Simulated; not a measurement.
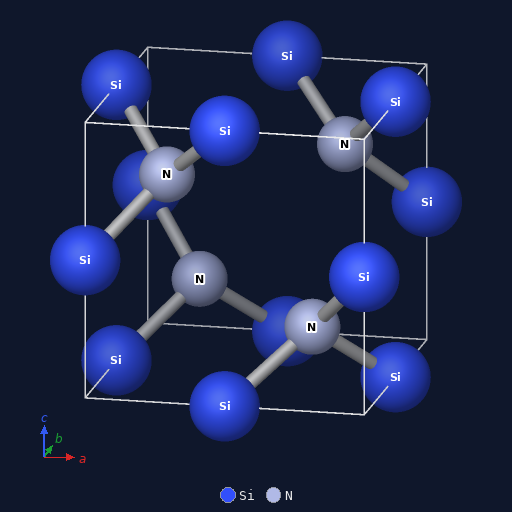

System: Si₃N₄, space group P-43m (No. 215) (cell built by us, not taken from a database). The picture shows the cell.

Structure:
```
CELL_PARAMETERS angstrom
4.13078 0.00000 0.00000
0.00000 4.13078 0.00000
0.00000 0.00000 4.13078
ATOMIC_POSITIONS crystal
Si 0.00000 0.00000 0.50000
Si 0.50000 0.00000 0.00000
Si 0.00000 0.50000 0.00000
N 0.23952 0.23952 0.76048
N 0.76048 0.76048 0.76048
N 0.23952 0.76048 0.23952
N 0.76048 0.23952 0.23952
```

Calculation: Born effective charges by linear response at the zone centre, in units of the proton charge, Cartesian axes of the given cell; all-electron DFT with PAW datasets made for the crystal, no spin polarisation. Level: PBE.

k mesh 7×7×7; occupations fixed; potentials all electron PAW datasets made for the crystal; wave cutoff 490 eV; density cutoff 1960 eV.

Predict the mean Born effective charge of each atom. The cases: Si 1; Si 2; Si 3; N 1; N 2; N 3; N 4.

Si 1, Si 2 and Si 3 share the largest size, 3.21 e, and the charges add up to 0.00 e. Si 1, Si 2 and Si 3 are equally anisotropic; for Si 1: its diagonal components run from 2.75 to 4.13 e. The Born charge xx, in e, is 2.754 for Si 1, 4.126 for Si 2, 2.754 for Si 3, −2.409 for N 1, −2.409 for N 2, −2.409 for N 3 and −2.409 for N 4. The Born charge zz, in e, is 4.126 for Si 1, 2.754 for Si 2, 2.754 for Si 3, −2.409 for N 1, −2.409 for N 2, −2.409 for N 3 and −2.409 for N 4.

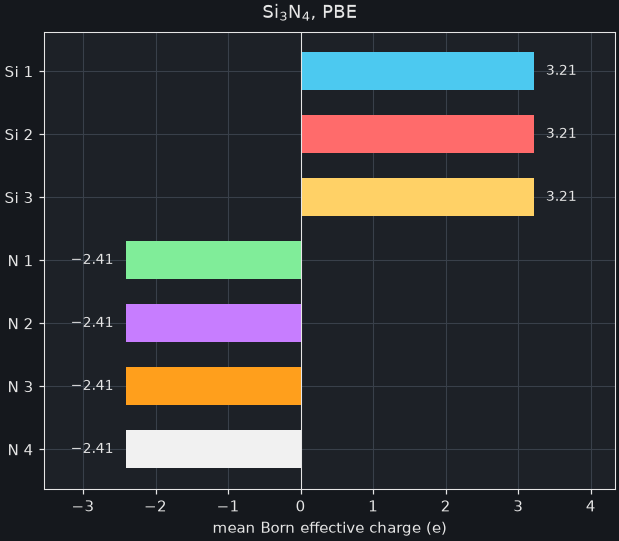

Timing: the run behind this (7 atoms in its input) took 2.2 min (wall time) on 4 threads of Arm Neoverse N1, with a peak memory of 2.9 GiB. Command: `dft run input.yaml --threads 4 --pin off --max-ram 12288MiB --backend cpu --events-out ev --progress --plain --runs-dir out`. The host was shared, so the time is rough. The program was a development build.
